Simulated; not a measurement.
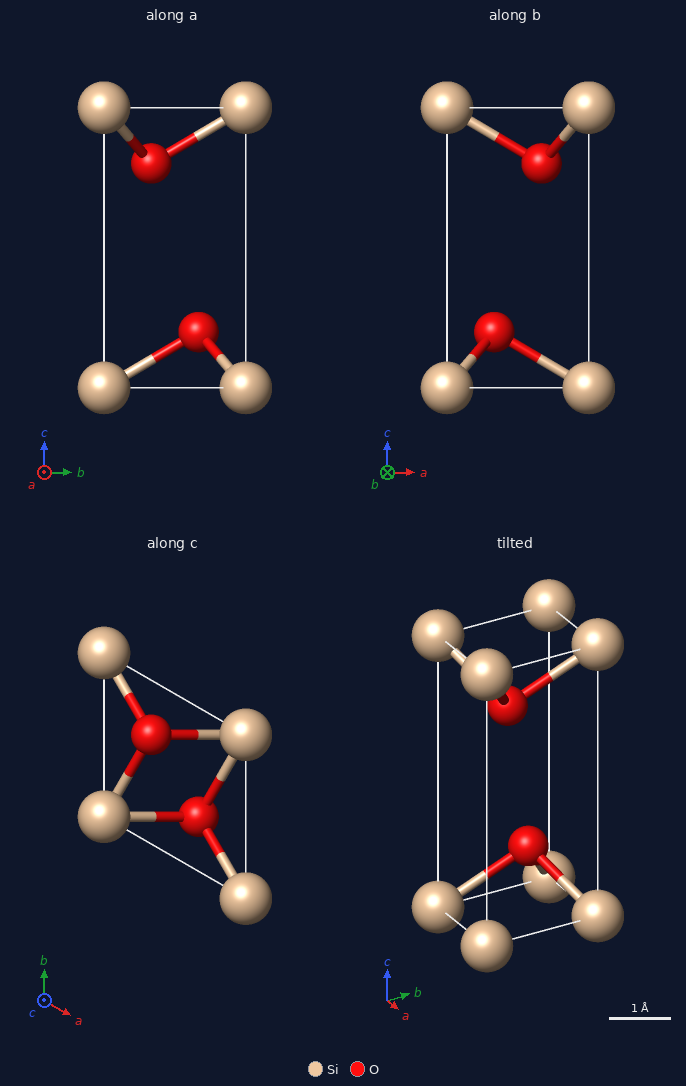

Structure drawing (ball-and-stick), viewed along the a axis, along the b axis, along the c axis and slightly off an axis. One conventional unit cell is framed, with atoms on its boundary repeated.

Lattice parameters: a = 2.687 Å, b = 2.687 Å, c = 4.597 Å, α = 90.00°, β = 90.00°, γ = 120.00°.

Reconstruct the structure as a table of Wyckoff sites, with free fractional coordinates to two decimals.

Answer. Space group P-3m1 (No. 164).
```json
{"atom": "Si", "site": "1a", "x": "0.00", "y": "0.00", "z": "0.00"}
{"atom": "O", "site": "2d", "x": "0.3333", "y": "0.6667", "z": "0.20"}
```

The model was built from a structure type filled with these elements by a generator (whether the compound takes this form wasn't checked). Earlier steps of the study may have refined or changed the cell and positions. An electronic-structure calculation with the program was run on it.

The PBE+D3(BJ) single point behind this (6 atoms in its input) needed 1.8 s on one thread of Intel Xeon 6975P-C (Granite Rapids), with a peak memory of 0.38 GiB. The host was shared, and the program was a development build.
